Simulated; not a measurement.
Elastic-constant calculation of ZnSe (part 2 of 2)

ZnSe (Fm-3m, 2 atoms in the cell); DFT PBE0, scalar-relativistic, plane waves, PAW, no spin polarisation; cutoff 420 eV, 8×8×8 k-mesh, fixed occupations. It belongs to a series of runs on one base structure; here: elastic constants, atoms relaxed.

### Log, continued
```
k-points: 95 of 512
preconditioner: auto → none  [insulator: Δε(μ)=0.753 eV  Ē_g=11.860 eV  n_scr=14 (ndim 8)  ℏωp=25.6 eV  f_vac=0.000]
SCF 16 converged in 11 iterations: F = -8788.892544 eV  dr2 = 7.24e-15
Frozen-core exchange: fock
preconditioner: auto → none  [insulator: Δε(μ)=0.250 eV  Ē_g=15.351 eV  n_scr=14 (ndim 8)  ℏωp=25.6 eV  f_vac=0.002]
SCF 17 stopped early in 6 iterations: F = -8790.511356 eV  dr2 = 5.14e-6
  Residual-converged pass: ⟨swp⟩=5.0  Hψ=5763  notcnv=0  max |occ|·‖R‖ = 6.5e-6 eV (tolerance 6.7e-6 eV)  dr2=5.25e-6  dr2_onsite=6.75e-7  max |Δocc| = 0.0e0
hybrid outer 1: dexx = +2.217e-2 eV, tail = 1.11e-4 eV
Frozen-core exchange: fock
preconditioner: auto → none  [insulator: Δε(μ)=0.361 eV  Ē_g=15.142 eV  n_scr=14 (ndim 8)  ℏωp=25.6 eV  f_vac=0.000]
SCF 18 stopped early in 6 iterations: F = -8790.510931 eV  dr2 = 2.03e-10
  Residual-converged pass: ⟨swp⟩=3.3  Hψ=3678  notcnv=0  max |occ|·‖R‖ = 4.8e-7 eV (tolerance 4.9e-7 eV)  dr2=2.03e-10  dr2_onsite=9.17e-12  max |Δocc| = 0.0e0
hybrid outer 2: dexx = +1.271e-6 eV, tail = 4.24e-8 eV, Δε = 4.30e-3 eV (about 1.33e-4 eV left of the loop's levels), ΔF = 6.31e-30 eV/Å (tail 2.78e-30)
Frozen-core exchange: fock
preconditioner: auto → none  [insulator: Δε(μ)=0.362 eV  Ē_g=15.143 eV  n_scr=14 (ndim 8)  ℏωp=25.6 eV  f_vac=0.000]
SCF 19 stopped early in 5 iterations: F = -8790.510931 eV  dr2 = 2.26e-12
  Residual-converged pass: ⟨swp⟩=4.1  Hψ=5625  notcnv=0  max |occ|·‖R‖ = 1.0e-8 eV (tolerance 1.0e-8 eV)  dr2=2.22e-12  dr2_onsite=1.02e-12  max |Δocc| = 0.0e0
hybrid outer 3: dexx = +9.030e-10 eV, tail = 2.24e-11 eV, Δε = 8.13e-5 eV (about 3.44e-6 eV left of the loop's levels), ΔF = 6.31e-30 eV/Å (tail 2.96e-30)
Frozen-core exchange: fock
SCF 20 converged in 3 iterations: F = -8790.510931 eV  dr2 = 2.09e-14
  Residual-converged pass: ⟨swp⟩=3.9  Hψ=4931  notcnv=0  max |occ|·‖R‖ = 1.0e-8 eV (tolerance 1.0e-8 eV)  dr2=2.50e-14  dr2_onsite=3.35e-15  max |Δocc| = 0.0e0
hybrid outer 4: dexx = +2.842e-13 eV, tail = 5.61e-14 eV, Δε = 2.92e-6 eV (about 2.02e-7 eV left of the loop's levels), ΔF = 9.47e-30 eV/Å (tail 7.90e-31)
SCF 21 converged in 11 iterations: F = -8788.892544 eV  dr2 = 7.97e-15
Frozen-core exchange: fock
SCF 22 stopped early in 6 iterations: F = -8790.511356 eV  dr2 = 5.13e-6
  Residual-converged pass: ⟨swp⟩=5.0  Hψ=5767  notcnv=0  max |occ|·‖R‖ = 6.5e-6 eV (tolerance 6.7e-6 eV)  dr2=5.25e-6  dr2_onsite=6.73e-7  max |Δocc| = 0.0e0
hybrid outer 1: dexx = +2.217e-2 eV, tail = 1.11e-4 eV
Frozen-core exchange: fock
SCF 23 stopped early in 6 iterations: F = -8790.510931 eV  dr2 = 2.03e-10
  Residual-converged pass: ⟨swp⟩=3.3  Hψ=3682  notcnv=0  max |occ|·‖R‖ = 4.8e-7 eV (tolerance 4.9e-7 eV)  dr2=2.03e-10  dr2_onsite=9.23e-12  max |Δocc| = 0.0e0
hybrid outer 2: dexx = +1.272e-6 eV, tail = 4.24e-8 eV, Δε = 4.30e-3 eV (about 1.33e-4 eV left of the loop's levels), ΔF = 4.42e-29 eV/Å (tail 1.95e-29)
Frozen-core exchange: fock
SCF 24 stopped early in 5 iterations: F = -8790.510931 eV  dr2 = 2.26e-12
  Residual-converged pass: ⟨swp⟩=4.1  Hψ=5640  notcnv=0  max |occ|·‖R‖ = 9.9e-9 eV (tolerance 1.0e-8 eV)  dr2=2.22e-12  dr2_onsite=1.02e-12  max |Δocc| = 0.0e0
hybrid outer 3: dexx = +9.028e-10 eV, tail = 2.24e-11 eV, Δε = 8.13e-5 eV (about 3.44e-6 eV left of the loop's levels), ΔF = 2.52e-29 eV/Å (tail 1.18e-29)
Frozen-core exchange: fock
SCF iter   1: F=—  HF=-8790.510931 eV  |F-HF|=—  |Δ(HF+E_count)|=         —  Δρ=2.09e-8  dr2=2.05e-13  ethr=1.00e-12  ⟨swp⟩=3.2  Hψ=3947  notcnv=0
SCF iter   2: F=—  HF=-8790.510931 eV  |F-HF|=—  |Δ(HF+E_count)|=    0.00e0  Δρ=1.14e-8  dr2=4.10e-14  ethr=1.00e-12  ⟨swp⟩=2.0  Hψ=3800  notcnv=0
SCF iter   3: F=-8790.510931 eV  HF=-8790.510931 eV  |F-HF|=0.00e0  |Δ(HF+E_count)|=  3.64e-12  Δρ=4.87e-9  dr2=2.09e-14  ethr=1.00e-12  ⟨swp⟩=2.0  Hψ=3800  notcnv=0
SCF 25 converged in 3 iterations: F = -8790.510931 eV  dr2 = 2.09e-14
  Residual-converged pass: ⟨swp⟩=3.9  Hψ=4937  notcnv=0  max |occ|·‖R‖ = 1.0e-8 eV (tolerance 1.0e-8 eV)  dr2=2.49e-14  dr2_onsite=3.32e-15  max |Δocc| = 0.0e0
```

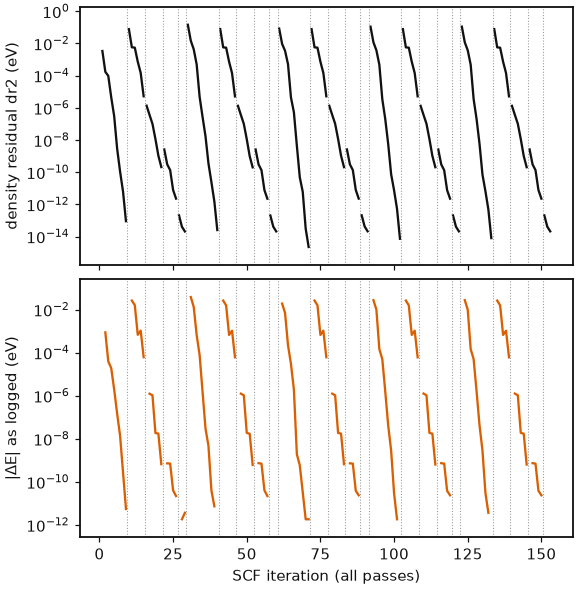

**Figure 1.** Convergence of the self-consistent field: density residual dr2 and size of the energy change against the SCF iteration. The run starts with a semilocal functional; after that each stretch between dotted lines is one SCF of the hybrid functional between two exact rebuilds of the exchange operator by the outer loop. Early passes are stopped at a loose threshold. The 25 passes take 3 to 11 iterations each, 153 in all.

```
hybrid outer 4: dexx = +1.705e-13 eV, tail = 5.59e-14 eV, Δε = 2.92e-6 eV (about 1.82e-7 eV left of the loop's levels), ΔF = 2.52e-29 eV/Å (tail 2.11e-30)
hybrid SCF converged: 4 outer / 20 inner (+9 warm-up), last move |dexx| = 2.56e-13 eV, tail = 5.52e-14 eV
Stability not checked: this state was not tested for a lower state beside it, because the functional holds exact exchange (a hybrid, or Hartree-Fock), whose exchange loop this test does not read (fock_operator; see scf.lower_state_search)
Free energy (F): -8790.510969 eV
Frozen-core exchange: fock
Harris-Foulkes:  -8790.510969 eV  (|F-HF|=0.00e0)
Internal energy: -8790.510969 eV  (E = F + TS)
E sigma→0 (E₀):  -8790.510969 eV
Fermi energy:    8.660396 eV
--- Per-component energies (eV) ---
  E_band       = -397.361963
  E_kinetic    = 248.900701
  E_local      = -3828.440410  (includes V_loc(G=0)·N_el)
  E_nonlocal   = 24.961225
  E_hartree    = 1793.000932
  E_xc         = -184.759293
  E_vxc        = -115.165022  (∫ρ·V_xc dr)
  E_exx        = -121.700025  (= α·E_x^exact, valence–valence)
  E_paw        = -3679.844655  (= ΣΔE_a)
  E_vpaw       = -70.219265  (= ΣTr[D̂ρ^β])
  E_aug_tail   = -0.001003  (compensation charges beyond the density's cutoff)
  E_ewald      = -3042.113190
  E_core_change = -0.515251  (= ΣΔE_core)
  E_smearing   = -0.000000  (= −TS)
  E_closure    = -0.000000  (closes the sum)
  Σ components = -8790.510969   (vs F -8790.510969, Δ=0.00e0)
--- Forces (eV/Å), atoms counted from 1 ---
  atom   1  Zn     0.00000000    -0.00000000     0.00000000
  atom   2  Se    -0.00000000     0.00000000     0.00000000
  max |Σ_I F_I| component: 9.47e-30 eV/Å
--- Stress (GPa, compression-positive) ---
       -0.087162      -0.000000      -0.000000
       -0.000000      -0.087162      -0.000000
        0.000000       0.000000      -0.087162
  P = ⅓ Tr σ = -0.0872 GPa (-0.872 kbar)
--- Band table (eV; the first three rows and the last of 29) ---
  k-point 0: bands = ["-42.0383", "-42.0383", "-42.0331", "-42.0331", "-42.0331", "-6.6165", "-0.0903", "-0.0903", "-0.0400", "-0.0400", "-0.0400", "8.1923", "8.1923", "8.1923", "11.1130", "18.9225", "18.9225", "18.9225"]
  k-point 1: bands = ["-42.0382", "-42.0382", "-42.0331", "-42.0331", "-42.0331", "-6.4379", "-0.1168", "-0.1168", "-0.0509", "-0.0281", "-0.0281", "6.5538", "8.2156", "8.2156", "12.5124", "17.9225", "18.5833", "18.5833"]
  k-point 2: bands = ["-42.0382", "-42.0382", "-42.0330", "-42.0330", "-42.0330", "-5.9473", "-0.1861", "-0.1861", "-0.0932", "0.0070", "0.0070", "4.3291", "8.2984", "8.2984", "13.6439", "16.9435", "16.9435", "17.3173"]
  k-point 28: bands = ["-42.0382", "-42.0380", "-42.0329", "-42.0329", "-42.0325", "-4.7261", "-0.1967", "-0.0546", "-0.0546", "0.0985", "0.3786", "4.2738", "4.2738", "4.6103", "13.3638", "16.3967", "18.5162", "18.5162"]
--- Elastic constants: 2 strain directions × 2 members + reference (group order 48) ---
  dense FFT box of the reference and of every strained cell: 27×27×27
  strains applied: 11, 23; error gains: componentwise 1.00 (the most a stress slope's error grows in a printed constant), spectral 1.73 (1 for all six strains in a standard setting)
  C = ∂σ_k/∂η_j (tension-positive GPa; Voigt order 11 22 33 23 13 12):
       129.371     54.407     54.407      0.000     -0.000     -0.000
        54.407    129.371     54.407     -0.000     -0.000      0.000
        54.407     54.407    129.371     -0.000      0.000      0.000
         0.000     -0.000     -0.000     50.727     -0.000     -0.000
        -0.000     -0.000      0.000      0.000     50.727      0.000
        -0.000      0.000      0.000     -0.000      0.000     50.727
  reference stress σ⁰ (GPa):      0.087      0.087      0.087      0.000     -0.000      0.000
  C* (energy form; C + prestress term) asymmetry max|C*_kj − C*_jk| = 1.421e-14 GPa — a small one proves nothing (zero by symmetry where the batch's group is 432, −43m or m−3m); a large one is finite-difference/SCF noise where every solve meets its electron count
  moduli (Voigt/Reuss/Hill, GPa): K = 79.39/79.39/79.39   G = 45.43/44.44/44.94   E = 113.41   ν = 0.262
  mechanically stable: yes (min eigenvalue of sym C = 50.73 GPa)
  strain η (Voigt 11):  stress-route row diagonal C_11 = 129.37 GPa, energy-path curvature d²(F+E_count+ΔE)/dδ²/Ω₀ = 130.52 GPa
         δ    σ_11 (GPa)             F (eV)   n_scf  n_hpsi   n_pw
    -2.000e-3      -0.1750       -8790.5109323      31  111847    754   relax 0 steps, max|allowed force component| 1.08e-30 eV/Å
     2.000e-3       0.3425       -8790.5108461      31  112362    754   relax 0 steps, max|allowed force component| 9.52e-30 eV/Å
  strain η (Voigt 23):  stress-route row diagonal C_44 = 50.73 GPa, energy-path curvature d²(F+E_count+ΔE)/dδ²/Ω₀ = 51.66 GPa
         δ    σ_23 (GPa)             F (eV)   n_scf  n_hpsi   n_pw
    -2.000e-3      -0.1015       -8790.5109308      31  180339    754   relax 0 steps, max|allowed force component| 8.28e-30 eV/Å
     2.000e-3       0.1015       -8790.5109308      31  180370    754   relax 0 steps, max|allowed force component| 3.47e-29 eV/Å
```

### File elastic.tsv
```
# convention: tension-positive GPa; Voigt order 11 22 33 23 13 12; engineering shear strains; stresses and constants hold the Pulay correction, whose part of sigma0, of c and of each member's stress the lines and columns named pulay_correction_..._gpa give (of c_energy it is that of c and, on the columns of strains 1 to 3, that of sigma0; of a layer's constants it is that of c in the plane, times a tenth of its plane spacing in ang); where a line pulay_correction_withheld stands none holds it
# sigma0_gpa = 8.7161966543e-2 8.7161966543e-2 8.7161966543e-2 0.0000000000e0 -6.9483335492e-17 1.1580555915e-17
# pulay_correction_sigma0_gpa = -1.1569907369e-1 -1.1569907369e-1 -1.1569907369e-1 -2.6784762341e-34 1.0719398039e-34 4.8245138466e-34
# c_energy_asymmetry_gpa = 1.4210854715e-14
# group_order = 48
# error_gain_componentwise = 1.0000000000e0	error_gain_spectral = 1.7320508076e0
# k_voigt_gpa = 7.9394745409e1	k_reuss_gpa = 7.9394745409e1	k_hill_gpa = 7.9394745409e1
# g_voigt_gpa = 4.5428721831e1	g_reuss_gpa = 4.4444618412e1	g_hill_gpa = 4.4936670122e1
# youngs_gpa = 1.1341309891e2	poisson = 2.6192148418e-1
# min_eigenvalue_gpa = 5.0726506065e1	stable = true
# k	c_k1_gpa	c_k2_gpa	c_k3_gpa	c_k4_gpa	c_k5_gpa	c_k6_gpa	c_energy_k1_gpa	c_energy_k2_gpa	c_energy_k3_gpa	c_energy_k4_gpa	c_energy_k5_gpa	c_energy_k6_gpa	pulay_correction_c_k1_gpa	pulay_correction_c_k2_gpa	pulay_correction_c_k3_gpa	pulay_correction_c_k4_gpa	pulay_correction_c_k5_gpa	pulay_correction_c_k6_gpa
1	1.2937080605e2	5.4406715089e1	5.4406715089e1	4.5278395394e-72	-6.6174449004e-24	-6.6174449004e-24	1.2945796802e2	5.4493877056e1	5.4493877056e1	4.5278395394e-72	-6.6174449004e-24	-6.6174449004e-24	1.7406175799e-1	1.7214020652e-1	1.7214020652e-1	-6.2038545941e-25	2.0679515314e-25	1.4475660720e-24
2	5.4406715089e1	1.2937080605e2	5.4406715089e1	-9.9261673506e-24	-2.6469779602e-23	1.2469777105e-38	5.4493877056e1	1.2945796802e2	5.4493877056e1	-9.9261673506e-24	-2.6469779602e-23	1.2469777105e-38	1.7214020652e-1	1.7406175799e-1	1.7214020652e-1	6.2038545941e-25	-8.2718061255e-25	6.2038545941e-25
3	5.4406715089e1	5.4406715089e1	1.2937080605e2	-9.9261673506e-24	1.3234889801e-23	7.9409338805e-23	5.4493877056e1	5.4493877056e1	1.2945796802e2	-9.9261673506e-24	1.3234889801e-23	7.9409338805e-23	1.7214020652e-1	1.7214020652e-1	1.7406175799e-1	6.2038545941e-25	2.0679515314e-25	1.3839156579e-40
4	1.5777218104e-30	-1.5777218104e-30	-1.5777218104e-30	5.0726506065e1	-2.5243548967e-29	-3.4708483911e-47	1.5777218104e-30	-1.5777218104e-30	-1.5777218104e-30	5.0726506065e1	-2.5243548967e-29	-3.4708483911e-47	-5.5176257294e-36	-1.2325951644e-32	3.0426622779e-64	-4.0883250152e-3	2.4651903288e-32	2.7973454910e-51
5	-1.5777218104e-30	-1.5777218104e-30	1.8997283565e-30	2.2088105346e-29	5.0726506065e1	3.1262623041e-31	-6.9483335492e-17	-6.9483335492e-17	-6.9483335492e-17	2.2088105346e-29	5.0726506065e1	3.1262623041e-31	-1.2325951644e-32	-1.1515365912e-34	-5.3947920160e-33	-2.4651903288e-32	-4.0883250152e-3	1.3229547128e-33
6	-2.1190238702e-29	2.0006947356e-29	2.7610131683e-30	-3.1554436209e-30	3.1554436209e-30	5.0726506065e1	1.1580555915e-17	1.1580555915e-17	1.1580555915e-17	-3.1554436209e-30	3.1554436209e-30	5.0726506065e1	2.5415026682e-32	-2.1539092545e-32	5.4738221263e-48	-1.9259299444e-34	1.1555579666e-33	-4.0883250152e-3
```

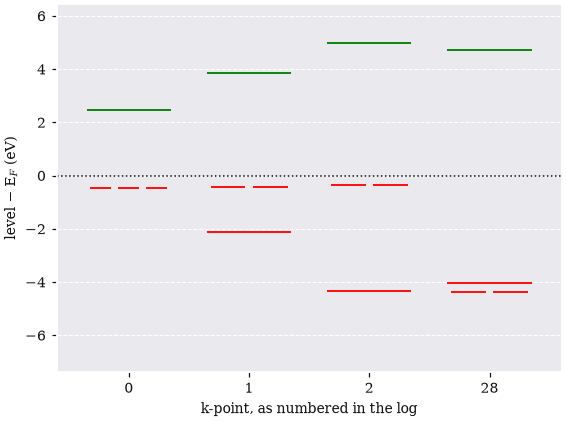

**Figure 2.** Kohn–Sham levels near the Fermi level (dotted) at the few k-points that the log prints; levels within 0.02 eV of each other stand side by side. Among these points the highest filled and lowest empty levels are 2.81 eV apart; the gap on the full mesh, 0.37 eV, has an edge at a point that isn't printed.

This output came from the following input.

### The input
```yaml
crystal:
  lattice:
    - [0.0, 2.6654, 2.6654]
    - [2.6654, 0.0, 2.6654]
    - [2.6654, 2.6654, 0.0]
  atoms:
    - { symbol: Zn, position: [0.0, 0.0, 0.0] }
    - { symbol: Se, position: [0.5, 0.5, 0.5] }
basis:
  ecutwfc: 420
kpoints:
  mp_grid: { grid: [8, 8, 8] }
hamiltonian:
  xc: pbe0
scf:
  occupations: { method: fixed }
output:
  forces: true
  stress: true
  eigenvalues: true
elastic:
  mode: relaxed_ion
  stencil: two_point
```

Command:
```bash
dft run input.yaml --threads 4 --pin off --max-ram 12288MiB --backend cpu --events-out ev --progress --plain --runs-dir out
```

### Key numbers

```csv
quantity,value
outcome,converged
space group (tolerance 0.01 Å),Fm-3m (225)
electrons treated,28
free energy,−8790.5110 eV
Fermi energy,8.660 eV
gap on the k-point mesh,0.37 eV
pressure,−0.09 GPa
bulk modulus (Hill),79.4 GPa
shear modulus (Hill),44.9 GPa
largest force (length of the vector),under 0.001 eV/Å
elastic stability,stable
hardware,"4 threads of Intel Xeon (Granite Rapids), 64 GiB of memory available, shared host"
wall time,2.1 min (CPU time 7.5 min)
peak memory,3.3 GiB
```

Warnings of the run: the semilocal start is metallic.
